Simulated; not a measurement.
# Calculations on ZrSi7

Part 1: Relaxation

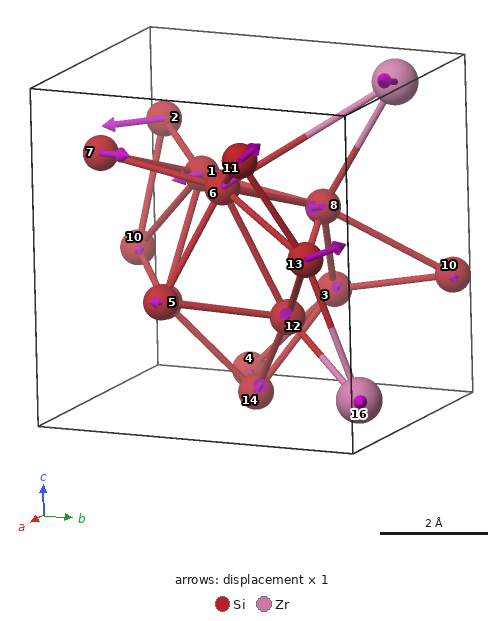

A relaxation of an amorphous cell of composition ZrSi₇ (coarse preliminary run). The starting structure is drawn; purple arrows show the displacements (the part carried along by the change of the cell is left out), at their true length.

The picture is a ball-and-stick view of the cell of the calculation, reduced to other axes, seen slightly off an axis. Lengths and directions refer to the drawn axes.

Case: the quenched liquid.

Theory: DFT PBE, scalar-relativistic, plane waves, PAW.

Input file:
```yaml
crystal:
  lattice:
    - [6.383461, 0.210742, 0.157552]
    - [0.210742, 6.556163, -0.001312]
    - [0.157552, -0.001312, 6.440008]
  atoms:
    - { symbol: Si, position: [0.7025262692, 0.3581427563, 0.7313797111] }
    - { symbol: Si, position: [0.9791950745, 0.2638908017, 0.9539608212] }
    - { symbol: Si, position: [0.9365113666, 0.7163912414, 0.4085331479] }
    - { symbol: Si, position: [0.9840310989, 0.9862597444, 0.7013125744] }
    - { symbol: Si, position: [0.2092186848, 0.6452321879, 0.6802717037] }
    - { symbol: Si, position: [0.3633271522, 0.3214938405, 0.5361019451] }
    - { symbol: Si, position: [0.3418428006, 0.2459531266, 0.9120433195] }
    - { symbol: Si, position: [0.7054128192, 0.4255374651, 0.3490964022] }
    - { symbol: Si, position: [0.5636552836, 0.7182444087, 0.8060135764] }
    - { symbol: Si, position: [0.8717539826, 0.6293019237, 0.0048753114] }
    - { symbol: Si, position: [0.0620291102, 0.1737921606, 0.362405111] }
    - { symbol: Si, position: [0.4333318251, 0.704043473, 0.3648368098] }
    - { symbol: Si, position: [0.1910687713, 0.4781024094, 0.2105507807] }
    - { symbol: Si, position: [0.6343438466, 0.9762917099, 0.5486130801] }
    - { symbol: Zr, position: [0.6946395834, 0.0345366008, 0.1061218289] }
    - { symbol: Zr, position: [0.1932085088, 0.8807607731, 0.0506946308] }
  symmetry: { detect: false }
basis:
  ecutwfc: 420
kpoints:
  mp_grid: { grid: [2, 2, 2], shift: [0.5, 0.5, 0.5] }
hamiltonian:
  xc: pbe
scf:
  occupations: { method: gaussian, width: 0.1 }
  lower_state_search: "off"
output:
  forces: true
  stress: true
  eigenvalues: true
relax:
  adjacent_minimum: "off"
  f_tol: 0.04
  max_steps: 70
  cell: { stress_tol: 0.3 }
```

Command:
```bash
dft run input.yaml --threads 2 --pin off --max-ram 5120MiB --backend cpu --events-out ev --progress --plain --runs-dir out
```

What did the optimiser do to the structure, and how much energy did it gain?

Answer. The energy falls by 2.182 eV per cell of the calculation in 26 accepted moves (32 points after the start). The largest force component left free by the constraints goes from 1.2 to 0.032 eV/Å. Pressure: 0.29 GPa at the start and 0.12 GPa at the end. The line search rejected the trial steps at points 9, 11, 20, 27, 30 of the run, counted from 0. At 1 point the geometry stayed and the basis and grid were re-selected for the new cell (energy shift of 21.5 meV per cell of the calculation at most each time). The atom that moves furthest relative to the cell is Si2 (1.21 Å along [2 −3 0]). By element the largest moves are Si 1.21 Å, Zr 0.79 Å. The drawn cell changes as follows: a 6.389 → 6.686 Å (+4.6 %), b 6.442 → 6.698 Å (+4.0 %), c 6.560 → 6.318 Å (−3.7 %), α 90.0° → 77.3°, β 86.3° → 77.3°, γ 87.2° → 81.4°; the volume changes by −0.5 %. Among the contacts that change: Si1–Si13 4.416 → 2.861 Å, Si11–Zr15 3.119 → 4.608 Å, Si4–Si8 4.043 → 2.575 Å, Si11–Zr15 (another image) 4.331 → 2.969 Å. Among the angles between lasting bonds that change: Si2–Si11–Si4 151.2° → 98.0°, Si11–Si2–Zr15 71.2° → 121.0°, Si1–Si7–Si13 114.8° → 66.0°. Cost: 2.1 min on 2 threads of Arm Neoverse V2 (shared host), peak memory 0.49 GiB.

Limits of the set-up: the k-point mesh may be coarse for a cell with partly filled bands; the periodic images lie only 6.4 Å apart, so the values are limited by the cell's size.

Part 2: Dynamics

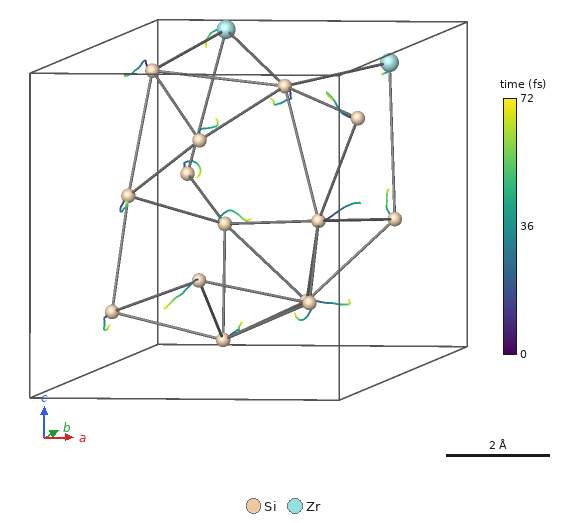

A Born-Oppenheimer molecular dynamics run of an amorphous cell of composition ZrSi$_{7}$ (16 atoms in the cell), 72 fs long. Lines trace each atom's path, coloured by time; spheres stand at the starting positions. Seen slightly off an axis in the simulation cell.

Method: DFT PBE, scalar-relativistic, plane waves, PAW. Set-up: plane-wave cutoff 320 eV; k-point mesh 1 × 1 × 1; Fermi-Dirac smearing 0.218 eV; set temperature 2530 K; time step 3 fs.

How do the atoms move?

Answer. Root-mean-square distances from the starting positions over the second half, with the common drift of all atoms taken out: Si 0.61 Å, Zr 0.33 Å. The run lasts only 72 fs, too short to tell vibration from diffusion. Bond changes: one Si–Si bond breaks at about 72 fs. Over the second half the temperature averages 3240 K (spread ±550 K). The potential energy still changes at the end, so equilibrium isn't shown. The potential energy in the second half lies on average 77.3 meV per atom below the first frame. The mean pressure there is 10.6 GPa.

Limits of the set-up: the cutoff lies below the recommended one; the periodic images lie only 6.4 Å apart, so the values are limited by the cell's size.

Part 3: Dynamics

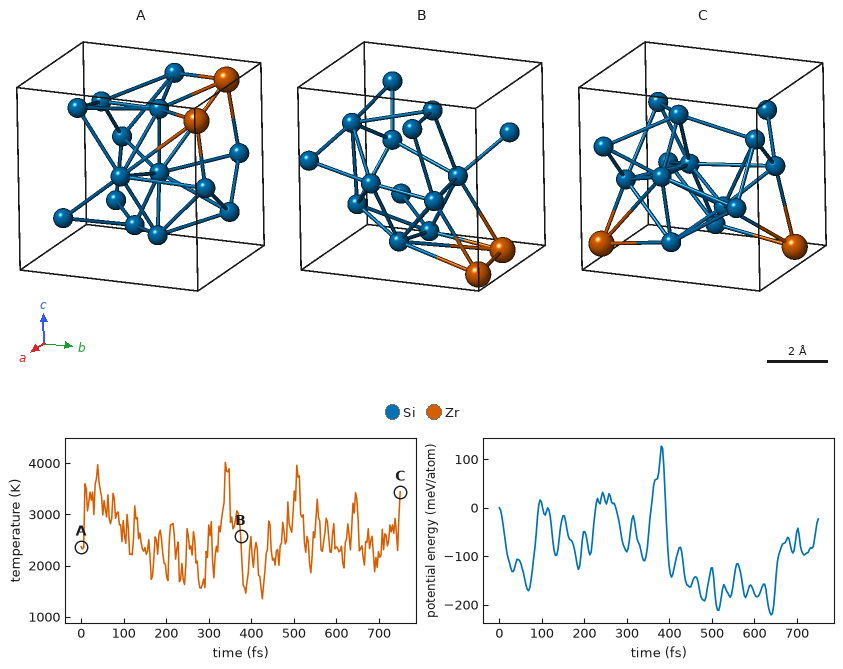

A Born-Oppenheimer molecular dynamics run of an amorphous cell of composition ZrSi7 (16 atoms in the cell), 750 fs long. Frames (A at 0 fs, B at 375 fs, C at 750 fs) and the history of the run. Style: ball-and-stick. Shown: the simulation cell, slightly off an axis. Atoms that leave the cell re-enter on the other side. Bonds to atoms that aren't drawn are left out.

Method: DFT PBE, scalar-relativistic, plane waves, PAW. Run with plane-wave cutoff 420 eV; k-point mesh 1 × 1 × 1; Fermi-Dirac smearing 0.218 eV; set temperature 2530 K; time step 3 fs.

Input
```yaml
crystal:
  lattice:
    - [6.383461, 0.210742, 0.157552]
    - [0.210742, 6.556163, -0.001312]
    - [0.157552, -0.001312, 6.440008]
  atoms:
    - { symbol: Si, position: [0.5466226654, 0.6261352982, 0.8393867699] }
    - { symbol: Si, position: [0.8126000863, 0.1746756031, 0.2550819739] }
    - { symbol: Si, position: [0.7742000549, 0.6913118441, 0.2114205217] }
    - { symbol: Si, position: [0.8854307614, 0.2943337143, 0.8910925003] }
    - { symbol: Si, position: [0.182738463, 0.935590896, 0.5413543142] }
    - { symbol: Si, position: [0.2201308251, 0.2909381173, 0.5682835333] }
    - { symbol: Si, position: [0.5114145125, 0.2881255308, 0.8328297301] }
    - { symbol: Si, position: [0.8765512047, 0.5266889228, 0.5401063277] }
    - { symbol: Si, position: [0.7876242373, 0.9698454537, 0.5046321198] }
    - { symbol: Si, position: [0.1076775288, 0.5503685354, 0.9187336093] }
    - { symbol: Si, position: [0.1882083002, 0.2383407831, 0.2047131663] }
    - { symbol: Si, position: [0.4949703344, 0.6011036513, 0.4734429341] }
    - { symbol: Si, position: [0.5208361053, 0.4667791712, 0.1774623583] }
    - { symbol: Si, position: [0.4691675538, 0.9840572188, 0.2965561253] }
    - { symbol: Zr, position: [0.7834950576, 0.9249929563, 0.8668788382] }
    - { symbol: Zr, position: [0.2309884447, 0.8902245925, 0.9511314236] }
  symmetry: { detect: false }
basis:
  ecutwfc: 420
  xc_grid: 1
kpoints:
  mp_grid: { grid: [1, 1, 1], shift: [0.25, 0.25, 0.25] }
hamiltonian:
  xc: pbe
scf:
  occupations: { method: fermi_dirac, width: 0.218 }
  lower_state_search: "off"
  convergence: { dr2_threshold: 1.0e-05 }
output:
  forces: true
  stress: true
md:
  timestep: 3.0
  n_steps: 250
  ensemble: nvt_langevin
  friction: 0.03
  temperature: 2530.0
  initial_velocities: maxwell_boltzmann
  seed: 61701
```

Command:
```bash
dft run input.yaml --threads 2 --pin off --max-ram 5120MiB --backend cpu --events-out ev --progress --plain --runs-dir out
```

### Describe the run.

In the second half of the run the atoms are, in the root-mean-square, this far from where they began (common drift taken out): Si 1.30 Å, Zr 0.94 Å. That is a large part of the typical shortest distance between atoms in the first frame, about 2.3 Å and still growing: the atoms leave their places as in a liquid. Bond changes: 17 Si–Si contacts open and close in turn; 39 Si–Si bonds break between 54 fs and 720 fs; 42 Si–Si bonds form between 75 fs and 744 fs. The mean temperature in the second half is 2484 K (standard deviation 469 K). The potential energy in the second half lies on average 124 meV per atom below the first frame. The mean pressure there is 6.7 GPa.

Limits of the set-up: the periodic images lie only 6.4 Å apart, so the values are limited by the cell's size.
